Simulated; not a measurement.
# Run report: SnGe2, single-point calculation (part 2 of 2)

The same run, continued: SnGe2 (P-3m1, 6 atoms in the cell); DFT, HSE06, plane waves, PAW, no spin polarisation; cutoff 420 eV, 6×6×2 k-mesh, Fermi–Dirac smearing of 0.02 eV. The structure was built on a prototype by a generator. The geometry comes from this level: r2SCAN.

File bands.tsv, continued
```
# largest_residual_norms_ev = 4.138e-4 4.295e-4 4.952e-4 4.823e-4 4.839e-4 6.610e-4 6.657e-4 4.080e-4 4.173e-4 4.492e-4 3.392e-4 4.176e-4 3.548e-4 3.251e-4 2.891e-4 2.794e-4 2.795e-4 3.242e-4 3.244e-4 2.828e-4 1.925e-4 1.928e-4 2.513e-4 2.618e-4 1.863e-4 1.881e-4 1.416e-4 1.417e-4 1.111e-4 1.461e-4 6.018e-4 4.144e-4 4.051e-4 5.778e-4 8.348e-4 5.248e-4 8.803e-4 5.268e-4 1.014e-3 1.002e-3 9.583e-4 1.136e-3 9.295e-4 9.101e-4 1.108e-3 1.221e-3 1.308e-3
0.000000	-28.371104	-28.371104	-28.367454	-28.365873	-28.365873	-28.328131	-28.328131	-28.310132	-28.310132	-28.303060	-28.293295	-28.210739	-28.210739	-28.196404	-28.196404	-28.187645	-28.187645	-28.153789	-28.153789	-28.147554	-23.929866	-23.929866	-23.741655	-23.741655	-23.693849	-23.528065	-23.404159	-23.404159	-23.301685	-23.301685	-13.502984	-12.289455	-11.485026	-6.768458	-6.265898	-1.916315	-1.916315	-1.282773	-1.282773	-1.002757	-0.728294	-0.186763	0.510998	0.510998	1.875119	2.650151	2.650151
0.858239	-28.402452	-28.389459	-28.389049	-28.371981	-28.358439	-28.336194	-28.304223	-28.302477	-28.292472	-28.282041	-28.252833	-28.242912	-28.240468	-28.199251	-28.198150	-28.192185	-28.170715	-28.156495	-28.148435	-28.114086	-23.919015	-23.782100	-23.742530	-23.695288	-23.585648	-23.546571	-23.506724	-23.469988	-23.421913	-23.296086	-11.561083	-10.838040	-9.539506	-9.052700	-8.093562	-7.153507	-3.489219	-3.380030	-3.345988	-3.224478	-2.472533	-1.454198	0.743546	0.854800	1.282663	2.283021	3.562519
1.353743	-28.407633	-28.407633	-28.401188	-28.356288	-28.356288	-28.321138	-28.286330	-28.286330	-28.273603	-28.272805	-28.258272	-28.258272	-28.244235	-28.234360	-28.234360	-28.180425	-28.180425	-28.134784	-28.134784	-28.113271	-23.927400	-23.740843	-23.740843	-23.621784	-23.602447	-23.602447	-23.526019	-23.456039	-23.456039	-23.290775	-10.963093	-10.246170	-10.246170	-8.671229	-7.728740	-7.728740	-4.761274	-4.761274	-4.184940	-2.527578	-2.527578	-2.501660	1.497640	1.531611	1.531611	5.183146	5.384285
2.389186	-28.371098	-28.371098	-28.367454	-28.365877	-28.365877	-28.328126	-28.328126	-28.310127	-28.310127	-28.303073	-28.293289	-28.210737	-28.210737	-28.196406	-28.196406	-28.187638	-28.187638	-28.153789	-28.153789	-28.147560	-23.929863	-23.929863	-23.741655	-23.741655	-23.693854	-23.528062	-23.404152	-23.404152	-23.301685	-23.301685	-13.420117	-12.638981	-10.994218	-8.048338	-3.722863	-3.479022	-1.955877	-1.955877	-1.172849	-1.172849	-0.463388	-0.056434	0.315951	0.315951	2.886627	3.194742	3.194742
3.247425	-28.402452	-28.389469	-28.389047	-28.371971	-28.358432	-28.336220	-28.304226	-28.302481	-28.292458	-28.282040	-28.252822	-28.242914	-28.240463	-28.199250	-28.198147	-28.192186	-28.170717	-28.156500	-28.148436	-28.114088	-23.919017	-23.782100	-23.742529	-23.695285	-23.585651	-23.546570	-23.506722	-23.469989	-23.421912	-23.296091	-11.572251	-10.692229	-10.037291	-8.400989	-8.199038	-7.281816	-3.935091	-3.893774	-3.408303	-2.709065	-1.700058	-1.222578	0.075692	0.783654	1.814844	2.462842	2.852427
3.742929	-28.407635	-28.407635	-28.401188	-28.356292	-28.356292	-28.321132	-28.286312	-28.286312	-28.273603	-28.272808	-28.258273	-28.258273	-28.244236	-28.234375	-28.234375	-28.180420	-28.180420	-28.134787	-28.134787	-28.113272	-23.927399	-23.740846	-23.740846	-23.621784	-23.602449	-23.602449	-23.526024	-23.456038	-23.456038	-23.290782	-10.960779	-10.242945	-10.242945	-8.686360	-7.762833	-7.762833	-4.485963	-4.485963	-3.759250	-3.172539	-3.015473	-3.015473	2.880448	2.880448	3.243008	3.265104	3.757587
4.589647	-28.379954	-28.374929	-28.368389	-28.368291	-28.362696	-28.324425	-28.323216	-28.309487	-28.305691	-28.300704	-28.290605	-28.218387	-28.217564	-28.198528	-28.195404	-28.186771	-28.183485	-28.155137	-28.152606	-28.141301	-23.929384	-23.921831	-23.739688	-23.731614	-23.687854	-23.532829	-23.413081	-23.408447	-23.310422	-23.300409	-13.316061	-12.531104	-10.875994	-8.054090	-4.075263	-3.796480	-2.621059	-2.157832	-1.921012	-1.393942	-0.561019	0.153050	0.429334	0.924006	2.271799	3.041367	3.141220
```

File rho_z.tsv
```
# z_ang	rho[e/angstrom^3]
# format = dft-planar-average/11
# lattice	4.226794608	0.000000000	0.000000000
# lattice	-2.113397304	3.660511507	0.000000000
# lattice	0.000000000	0.000000000	10.469434687
# sites	6
# site	32	0.000000000	2.440341005	7.203113672
# site	32	0.000000000	0.000000000	3.997158854
# site	50	2.113397304	1.220170502	0.620949028
# site	32	0.000000000	0.000000000	6.472275833
# site	32	2.113397304	1.220170502	3.266321015
# site	50	0.000000000	2.440341005	9.848485659
0.000000	5.029314e-1
0.145409	5.524521e-1
0.290818	6.809702e-1
0.436226	8.268471e-1
0.581635	9.033031e-1
0.727044	8.523237e-1
0.872453	6.900814e-1
1.017862	4.893082e-1
1.163271	3.185334e-1
1.308679	2.050636e-1
1.454088	1.414478e-1
1.599497	1.090703e-1
1.744906	9.328119e-2
1.890315	8.678487e-2
2.035723	8.686413e-2
2.181132	9.309554e-2
2.326541	1.062127e-1
2.471950	1.298607e-1
2.617359	1.750642e-1
2.762767	2.710791e-1
2.908176	4.894072e-1
3.053585	8.833547e-1
3.198994	1.271411e0
3.344403	1.303674e0
3.489812	1.025085e0
3.635220	8.652889e-1
3.780629	1.038742e0
3.926038	1.311212e0
4.071447	1.257710e0
4.216856	8.606753e-1
4.362264	4.740614e-1
4.507673	2.644474e-1
4.653082	1.733471e-1
4.798491	1.309773e-1
4.943900	1.095852e-1
5.089309	9.865417e-2
5.234717	9.519255e-2
5.380126	9.865417e-2
5.525535	1.095852e-1
5.670944	1.309773e-1
5.816353	1.733471e-1
5.961761	2.644474e-1
6.107170	4.740614e-1
6.252579	8.606753e-1
6.397988	1.257710e0
6.543397	1.311212e0
6.688805	1.038742e0
6.834214	8.652889e-1
6.979623	1.025085e0
7.125032	1.303674e0
7.270441	1.271411e0
7.415850	8.833547e-1
7.561258	4.894072e-1
7.706667	2.710791e-1
7.852076	1.750642e-1
7.997485	1.298607e-1
8.142894	1.062127e-1
8.288302	9.309554e-2
8.433711	8.686413e-2
8.579120	8.678487e-2
8.724529	9.328119e-2
8.869938	1.090703e-1
9.015347	1.414478e-1
9.160755	2.050636e-1
9.306164	3.185334e-1
9.451573	4.893082e-1
9.596982	6.900814e-1
9.742391	8.523237e-1
9.887799	9.033031e-1
10.033208	8.268471e-1
10.178617	6.809702e-1
10.324026	5.524521e-1
```

File v_z.tsv
```
# z_ang	v_es[eV]	v_tot[eV]
# format = dft-planar-average/11
# xc	hse06
# density_cutoff_ev	1680
# datasets	Ge=:simpson_from_first_knot:soft:fock:shift=0	Sn=:simpson_from_first_knot:soft:fock:shift=0
# lattice	4.226794608	0.000000000	0.000000000
# lattice	-2.113397304	3.660511507	0.000000000
# lattice	0.000000000	0.000000000	10.469434687
# sites	6
# site	32	0.000000000	2.440341005	7.203113672
# site	32	0.000000000	0.000000000	3.997158854
# site	50	2.113397304	1.220170502	0.620949028
# site	32	0.000000000	0.000000000	6.472275833
# site	32	2.113397304	1.220170502	3.266321015
# site	50	0.000000000	2.440341005	9.848485659
0.000000	2.066119e0	-7.349472e0
0.145409	2.694215e0	-6.785946e0
0.290818	4.227478e0	-5.412391e0
0.436226	5.842066e0	-3.911979e0
0.581635	6.842736e0	-2.842534e0
0.727044	7.090074e0	-2.291030e0
0.872453	6.781027e0	-2.069073e0
1.017862	6.308621e0	-1.843341e0
1.163271	6.135444e0	-1.259122e0
1.308679	6.564270e0	-1.305463e-1
1.454088	7.559845e0	1.390566e0
1.599497	8.735109e0	2.853075e0
1.744906	9.613855e0	3.871449e0
1.890315	1.004905e1	4.378396e0
2.035723	1.013245e1	4.465499e0
2.181132	9.881263e0	4.134696e0
2.326541	9.238093e0	3.297110e0
2.471950	8.101590e0	1.833453e0
2.617359	6.647967e0	-6.316974e-2
2.762767	5.153618e0	-2.098161e0
2.908176	3.714419e0	-4.092883e0
3.053585	2.317909e0	-5.985034e0
3.198994	9.238684e-1	-7.784188e0
3.344403	-2.700869e-1	-9.276826e0
3.489812	-1.002405e0	-1.022091e1
3.635220	-1.233898e0	-1.053228e1
3.780629	-9.919482e-1	-1.019887e1
3.926038	-2.461028e-1	-9.233131e0
4.071447	9.565159e-1	-7.723916e0
4.216856	2.348763e0	-5.919468e0
4.362264	3.745729e0	-4.023086e0
4.507673	5.191359e0	-2.026964e0
4.653082	6.689909e0	-1.029658e-2
4.798491	8.134210e0	1.833098e0
4.943900	9.236151e0	3.212197e0
5.089309	9.829762e0	3.970142e0
5.234717	1.001272e1	4.210545e0
5.380126	9.829762e0	3.970142e0
5.525535	9.236151e0	3.212197e0
5.670944	8.134210e0	1.833098e0
5.816353	6.689909e0	-1.029658e-2
5.961761	5.191359e0	-2.026964e0
6.107170	3.745729e0	-4.023086e0
6.252579	2.348763e0	-5.919468e0
6.397988	9.565159e-1	-7.723916e0
6.543397	-2.461028e-1	-9.233131e0
6.688805	-9.919482e-1	-1.019887e1
6.834214	-1.233898e0	-1.053228e1
6.979623	-1.002405e0	-1.022091e1
7.125032	-2.700869e-1	-9.276826e0
7.270441	9.238684e-1	-7.784188e0
7.415850	2.317909e0	-5.985034e0
7.561258	3.714419e0	-4.092883e0
7.706667	5.153618e0	-2.098161e0
7.852076	6.647967e0	-6.316974e-2
7.997485	8.101590e0	1.833453e0
8.142894	9.238093e0	3.297110e0
8.288302	9.881263e0	4.134696e0
8.433711	1.013245e1	4.465499e0
8.579120	1.004905e1	4.378396e0
8.724529	9.613855e0	3.871449e0
8.869938	8.735109e0	2.853075e0
9.015347	7.559845e0	1.390566e0
9.160755	6.564270e0	-1.305463e-1
9.306164	6.135444e0	-1.259122e0
9.451573	6.308621e0	-1.843341e0
9.596982	6.781027e0	-2.069073e0
9.742391	7.090074e0	-2.291030e0
9.887799	6.842736e0	-2.842534e0
10.033208	5.842066e0	-3.911979e0
10.178617	4.227478e0	-5.412391e0
10.324026	2.694215e0	-6.785946e0
```

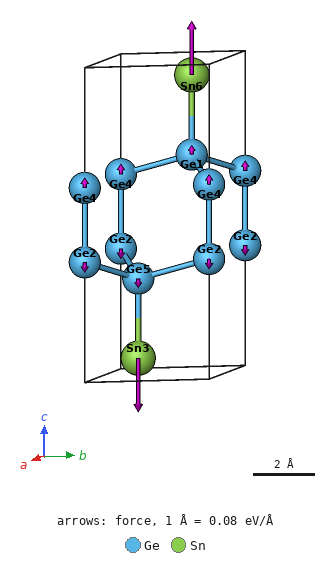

**Figure 1.** Forces on the atoms as pink arrows (ball-and-stick view of the cell of the calculation, seen slightly off an axis; atoms are numbered from 1 in the order of the input). The largest act on Sn3, Sn6 (0.15 eV/Å). The geometry is not a stationary point of this energy.

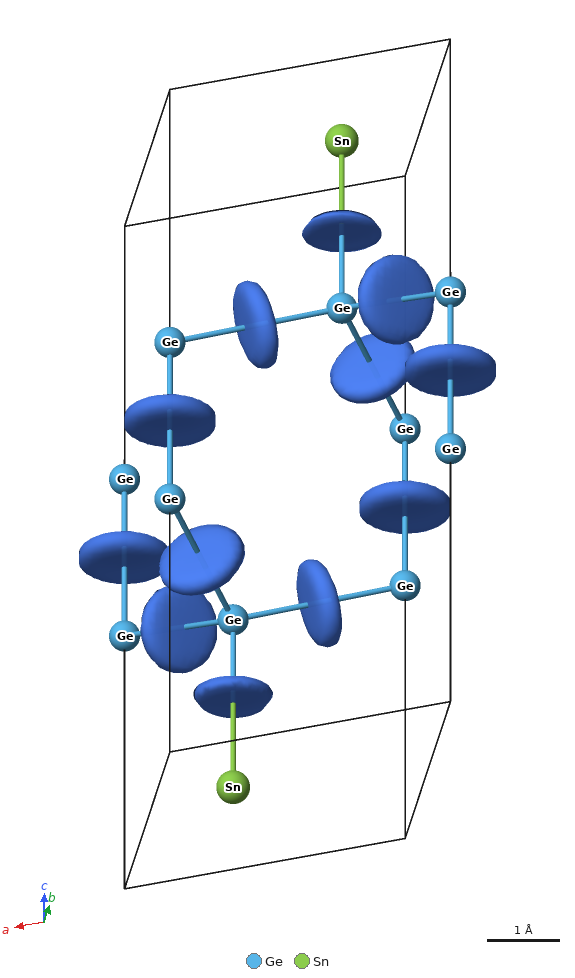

**Figure 2.** Isosurface of the electron localisation function at 0.7 (blue), seen at an oblique angle. Only the valence region is drawn (cores and ρ < 0.01 e/Å³ removed). Sticks mark near contacts. The outline is the cell set on symmetry axes. The ELF exceeds this value in seven regions between bonded Ge–Ge atoms (shared pairs) and two regions between bonded Ge–Sn atoms (shared pairs), counted in one cell of 6 atoms.  Values along some short contacts: Ge–Ge (2.48 Å): the ELF peaks at about 0.80 between the atoms, as expected for localised, shared-pair bonding. The fields are those of the smooth PAW valence density.

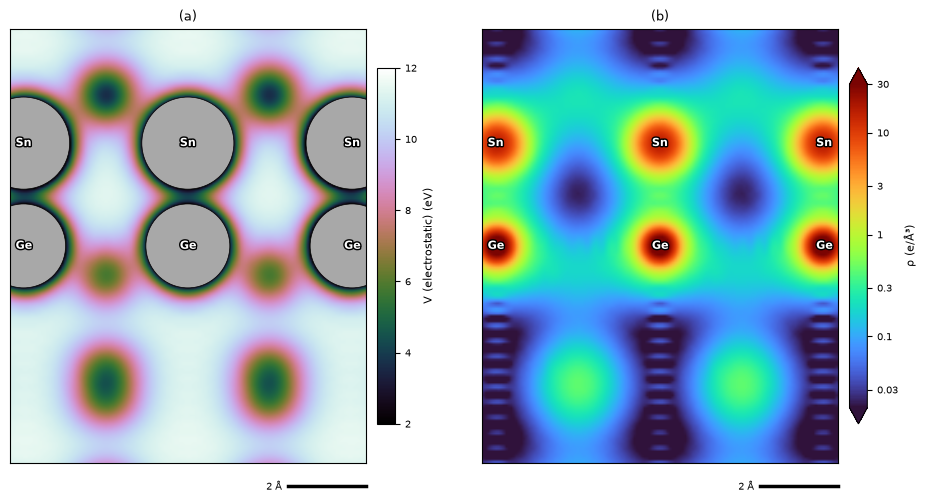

**Figure 3.** (a) electrostatic potential energy of an electron; (b) valence pseudo-density on the (100) plane of the conventional cell. Grey discs, where drawn, cover atomic cores. The section cuts through Ge and Sn sites. Sn–Ge (2.65 Å): the density is about 0.47 e/Å³ at the midpoint, with its minimum of 0.41 e/Å³ about 1.5 Å from Sn. The density dies away to nearly zero in the voids. Outside the cores the potential energy rises away from the atoms and is highest about 2.7 Å from the nearest atoms; outside the discs it spans about 9 eV, and its zero is arbitrary.

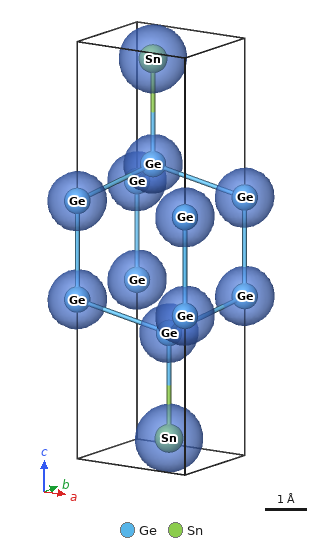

**Figure 4.** Isosurface of the valence electron density at 1 e/Å³ (blue), seen slightly off an axis. Sticks mark near contacts. The outline is the cell set on symmetry axes. At this value the density breaks into separate islands; it holds about 70 % of the electrons treated as valence (semicore included). It is pinched off along the Ge–Ge (2.48 Å), Sn–Ge (2.65 Å), Sn–Sn (2.74 Å) and Ge–Ge (2.55 Å) contacts. On the grid the lowest density along these lines, outside the cores, is 0.49 e/Å³ (Ge–Ge, 2.48 Å), 0.41 e/Å³ (Sn–Ge, 2.65 Å), 0.41 e/Å³ (Sn–Sn, 2.74 Å) and 0.45 e/Å³ (Ge–Ge, 2.55 Å).

This output came from the following input.

The input
```yaml
crystal:
  lattice:
    - [4.2267946078, 0.0, 0.0]
    - [-2.1133973039, 3.6605115069, 0.0]
    - [0.0, 0.0, 10.4694346866]
  atoms:
    - { symbol: Ge, position: [0.3333333333, 0.6666666667, 0.6880136213] }
    - { symbol: Ge, position: [0.0, 0.0, 0.3817931888] }
    - { symbol: Sn, position: [0.6666666667, 0.3333333333, 0.0593106549] }
    - { symbol: Ge, position: [0.0, 0.0, 0.6182068112] }
    - { symbol: Ge, position: [0.6666666667, 0.3333333333, 0.3119863787] }
    - { symbol: Sn, position: [0.3333333333, 0.6666666667, 0.9406893451] }
kpoints:
  mp_grid: { grid: [6, 6, 2] }
  band_path:
    path:
      - [0.0, 0.0, 0.0]
      - [0.5, 0.0, 0.0]
      - [0.3333333333, 0.3333333333, 0.0]
      - [0.0, 0.0, 0.5]
      - [0.5, 0.0, 0.5]
      - [0.3333333333, 0.3333333333, 0.5]
      - [0.1, 0.0, 0.5]
    npoints: 1
hamiltonian:
  xc: hse06
scf:
  occupations: { method: fermi_dirac, width: 0.02 }
  n_extra_bands: 5
output:
  forces: true
  stress: true
  eigenvalues: true
  write_density: true
  write_potential: true
  elf: true
  volumetric_format: npy
```

Command:
```bash
dft run input.yaml --threads 4 --pin off --max-ram 6451MiB --backend cpu --events-out ev --progress --plain --runs-dir out
```

Key numbers

- outcome: converged
- space group (tolerance 0.01 Å): P-3m1 (164)
- electrons treated: 84
- free energy: −29239.4579 eV
- Fermi energy: 7.987 eV
- band gap: 0.13 eV by band count, under the smearing
- pressure: −0.10 GPa
- largest force (length of the vector): 0.145 eV/Å
- hardware: 4 threads of Arm Neoverse V1, 24 GiB of memory available, shared host
- wall time: 2.7 min (CPU time 10 min)
- peak memory: 3.3 GiB

Remarks

The program warns: the exchange loop's threshold is looser than advised for the stress; the SCF threshold is looser than advised for the printed stress.
